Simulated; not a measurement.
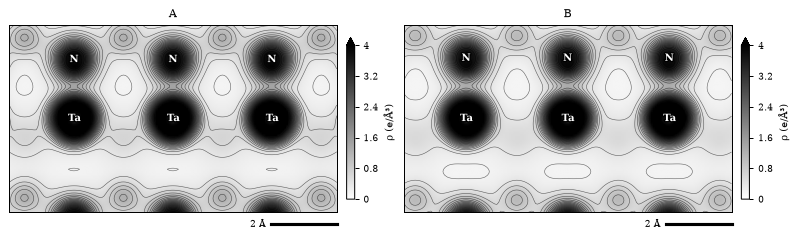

TaN. The valence electron density of two cells that differ in size, on the (100) plane of each (indices in the axes of the calculation cell), at one length scale and on one colour scale: B has 10.3 Å³ an atom and A 9.6.

Level of theory: DFT, PBE, plane-wave PAW, default files, scalar-relativistic.

Question: What does the compression do to the bonding and the properties?

Answer: From the larger cell to the smaller, one Ta–Ta contact goes from 3.09 to 3.01 Å, and the density at its midpoint from 0.38 to 0.42 e/Å³; Ta–N goes from 1.83 to 1.79 Å, and the density at its midpoint from 1.4 to 1.5 e/Å³; the pressure goes from 111 to 169 GPa.

Time and hardware: of two timed runs behind this, the shorter took 2.4 min of wall time and the longer 2.8 min, on one thread of Intel Xeon Platinum 8259CL (Skylake/Cascade Lake). Shared hosts; development build.
